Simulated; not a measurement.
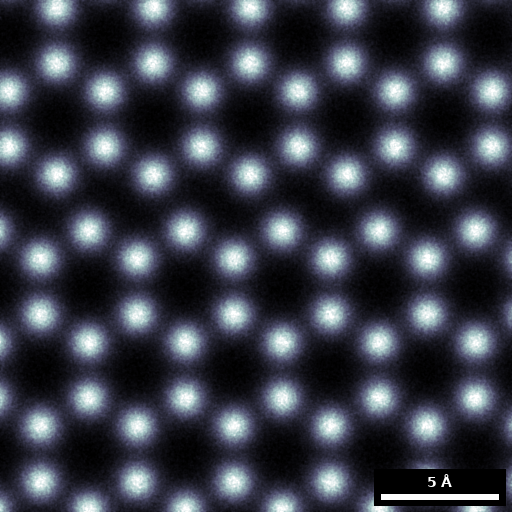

Integrated-DPC-like image of SnO (P6_3mc, No. 186) along [001]. Simulated as the projected potential of neutral atoms (B = 0.8 Å²) blurred by a 0.96 Å probe, the thin-sample limit of integrated differential phase contrast. Shot noise was added.

One planar defect was built into the perfect crystal by geometry alone, without relaxation. Host structure: the end point of a relaxation with the program, DFT, PAW plane waves, pbe; the starting structure was generated, so it need not be a known form of this composition.

Find the planar defect and say what kind it is.

Answer. A planar fault (a stacking fault or antiphase boundary) runs horizontally about 9 Å below the top edge. The part above it is shifted along the boundary by 2/3 of the 4.15 Å repeat of the rows (2.8 Å to the right, the same as 1.4 Å to the left); both parts keep the same orientation.

Run time: the run behind this (4 atoms in its input) took 2.4 min of wall time on 2 threads of Arm Neoverse V1, with a peak memory of 0.42 GiB. The host was shared, and the program was a development build.
